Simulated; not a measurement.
The calculation's input:

```
crystal:
  lattice:
    - [3.0078223042, 0.0, 0.0]
    - [-1.5039111521, 2.6048505255, 0.0]
    - [0.0, 0.0, 9.8235197927]
  atoms:
    - { symbol: Mg, position: [0.0, 0.0, 0.0] }
    - { symbol: O, position: [0.6666666667, 0.3333333333, 0.125] }
    - { symbol: Mg, position: [0.3333333333, 0.6666666667, 0.25] }
    - { symbol: O, position: [0.6666666667, 0.3333333333, 0.375] }
    - { symbol: Mg, position: [0.0, 0.0, 0.5] }
    - { symbol: O, position: [0.3333333333, 0.6666666667, 0.625] }
    - { symbol: Mg, position: [0.6666666667, 0.3333333333, 0.75] }
    - { symbol: O, position: [0.3333333333, 0.6666666667, 0.875] }
basis:
  ecutwfc: 420
kpoints:
  mp_grid: { grid: [12, 12, 3] }
hamiltonian:
  xc: pbe
scf:
  occupations: { method: gaussian, width: 0.02 }
output:
  forces: true
  stress: true
  eigenvalues: true
  populations: true
  write_density: true
  write_potential: true
  elf: true
  volumetric_format: npy
relax:
  adjacent_minimum: "off"
  f_tol: 0.01
  max_steps: 45
  cell: { stress_tol: 0.05 }
```

Command:

```sh
dft run input.yaml --threads 4 --pin off --max-ram 12288MiB --backend cpu --events-out ev --progress --plain --runs-dir out
```

Below, planes, directions and counts refer to the conventional cell (a = 2.98 Å, b = 2.98 Å, c = 10.14 Å, α = 90.00°, β = 90.00°, γ = 120.00°).

The fields are those of the relaxed geometry.

Space group P6₃/mmc; a generated structure, not necessarily the stable one.

All numbers below come from DFT PBE, scalar-relativistic, plane waves, PAW.

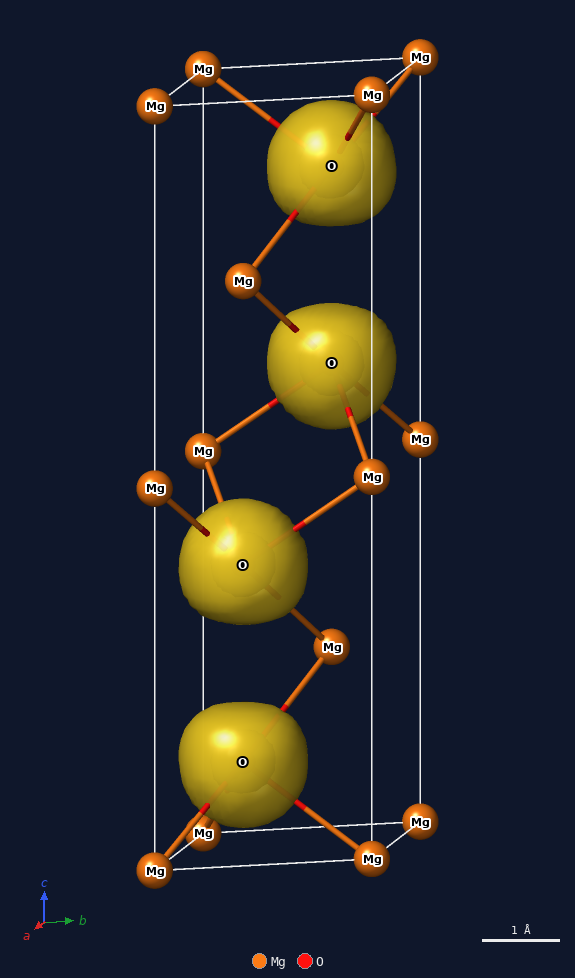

MgO. Isosurface of the electron localisation function at 0.75 (yellow), seen slightly off an axis. Core shells and regions of very low density are left out. Sticks mark near contacts.

In a PAW calculation such maps are meaningful between the atoms, not at the nuclei.

### Where are the electrons localised?

The ELF exceeds this value in four regions wrapped around O (the valence shell of each), counted in one cell of 8 atoms. Regions shared between cells count once.

Values along the shortest contacts:
Mg–O (2.12 Å): the ELF peaks at about 0.85 in the valence shell of O, 0.6 Å from its nucleus, and is about 0.30 at the midpoint; a largely ionic contact. Mg–O (2.16 Å): the ELF peaks at about 0.85 in the valence shell of O, 0.6 Å from its nucleus, and is about 0.35 at the midpoint: a largely ionic contact.
